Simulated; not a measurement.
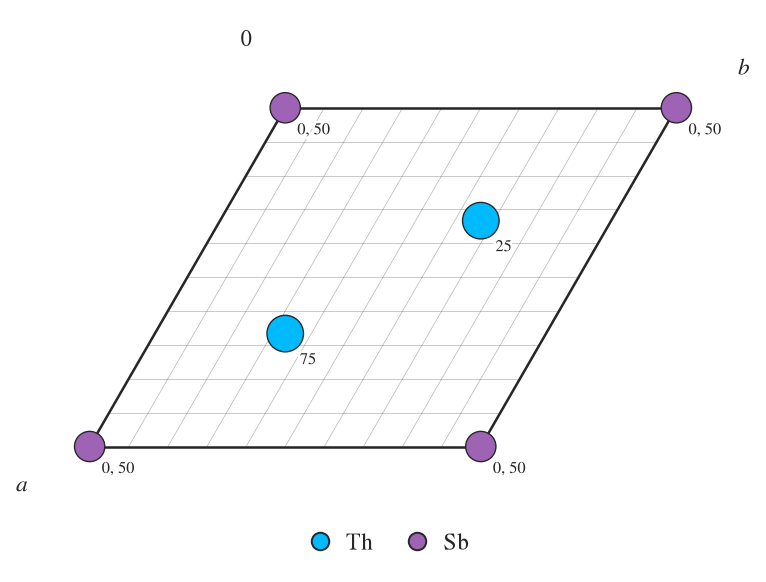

Plan of a unit cell projected along c (a down the page, b across); the numbers are heights in hundredths of c, and atoms on the cell's edges are repeated. The grid marks tenths of a and b. Source: coordinates from a relaxation at fixed volume with DFT PBE, scalar-relativistic, plane waves, PAW; the starting structure was generated, so it need not be a known form of this composition. All values are computed from the atomic coordinates in the standard setting (tolerance 0.002 Å).

a = 4.327 Å, b = 4.327 Å, c = 7.776 Å, α = 90.00°, β = 90.00°, γ = 120.00°.

What does the cell contain?

Answer. 2 Th, 2 Sb: ThSb, Z = 2.

Which space group?

Answer. P6₃/mmc, No. 194, primitive hexagonal.

Give the independent sites, coordinates to two places.

Answer.
```
atom  site  symmetry     x     y     z
  Th    2c      -6m2  0.33  0.67  0.25
  Sb    2a      -3m.  0.00  0.00  0.00
```

Timing: the PBE fixed-volume relaxation behind this (4 atoms in its input) took 35 s of wall time on 2 threads (processor not recorded). The program was a development build.
